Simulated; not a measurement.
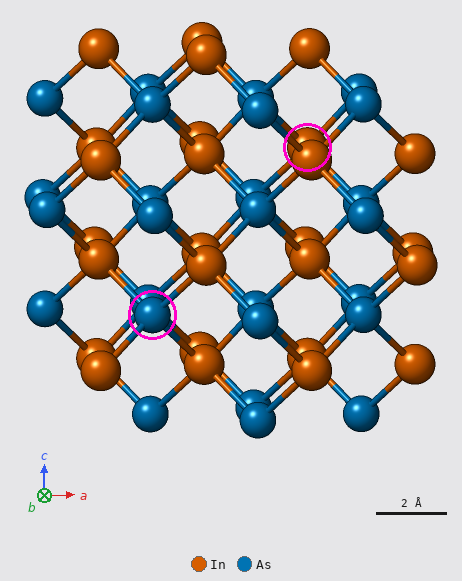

Perfect InAs. The picture is a ball-and-stick view of the atoms within 7.0 Å of one point, seen from a free direction.

Theory: DFT, PBEsol, PAW, plane waves. Settings: plane-wave cutoff 420 eV; k-point mesh 1 × 1 × 1; mesh shifted by (0.25, 0.25, 0.25); collinear spin. Fermi-Dirac smearing of 0.01 eV. The axes drawn are those of the host's conventional cell.

An indium atom is replaced by scandium and an arsenic atom is taken out (a vacancy), the two sites 7.9 Å apart at the ringed places, in charge state 0. The supercell has 64 sites, and the atoms are relaxed at the host's cell.

> How do the neighbours respond?

In the host the In atom has 4 As at 2.64 Å; the Sc atom ends with 4 As at 2.62 Å. Around the empty As site the host had 4 In at 2.64 Å; after relaxation the nearest atoms are 4 In at 2.28 to 2.40 Å. Of the host's atoms, an indium atom moves furthest from its site, by 0.35 Å. The Sc atom itself moves about 0.07 Å from where it was put, the exact value depending on how a shift of the host is counted. The cell's net moment is 1.00 μB.

The relaxed defect, seen from the same direction:

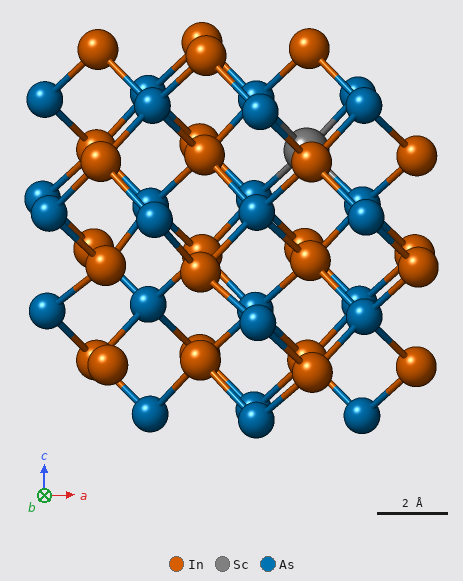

The PBEsol relaxation behind this (63 atoms in its input) took 7.9 s of wall time on one NVIDIA GB200 GPU, with 8 threads of Arm Neoverse V2. Command: `dft run in.yaml --threads 8 --pin off --max-ram 118750MiB --runs-dir r --events-out ev --progress --plain --backend cuda --devices 0, --max-vram 170GiB`. The machine was shared, so the time is rough. The program was a development build.
